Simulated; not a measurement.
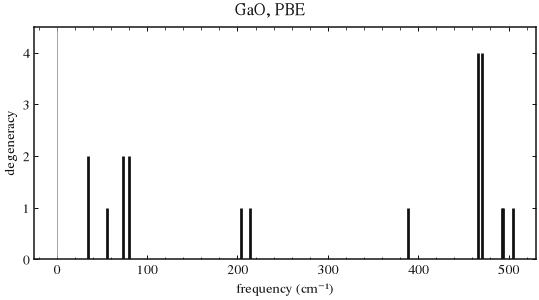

Calculation: harmonic phonon frequencies at the zone centre with atoms at rest in the given cell, without the long-range term of polar modes, the three translations left out, imaginary frequencies are negative; plane waves with PAW datasets, Γ-centred k mesh. Level: PBE, no spin polarisation.

- wave cutoff: 420 eV
- k mesh: 12×12×2
- occupations: fixed
- pressure: 3 GPa
- phonon method: linear response

Starting cell:
```
CELL_PARAMETERS angstrom
3.08469 0.00000 0.00000
-1.54235 2.67142 0.00000
0.00000 0.00000 12.92719
ATOMIC_POSITIONS crystal
Ga 0.33333 0.66667 0.40398
Ga 0.33333 0.66667 0.59602
Ga 0.00000 0.00000 0.09603
Ga 0.00000 0.00000 0.90397
O 0.66667 0.33333 0.15230
O 0.66667 0.33333 0.84770
O 0.00000 0.00000 0.34752
O 0.00000 0.00000 0.65248
```

Caption: Zone-centre optical phonon frequencies (the three acoustic modes are left out) for GaO, space group P-6m2 (No. 187) (cell built by us, not taken from a database).

No frequency is imaginary, so the structure is stable to these displacements (zone-boundary modes weren't tested here). The highest mode lies at 504.8 cm⁻¹ (without the field of polar modes). The optical modes lie at 34.7 (×2), 56.2, 73.9 (×2), 80.5 (×2), 204.0, 213.6, 388.7, 466.0 (×4), 471.0 (×4), 492.6, 493.3, 504.8 cm⁻¹.

Limits of the calculation: response not fully shown to be converged on the k mesh; weakly bound, no dispersion correction.

The PBE phonon run behind this needed 4 min of wall time on 2 threads of Intel Xeon 6975P-C (Granite Rapids), with a peak memory of 2 GiB. Command: `dft run input.yaml --threads 2 --pin off --max-ram 6144MiB --backend cpu --events-out ev --progress --plain --runs-dir out`. The host was shared with other jobs. The program was a development build.
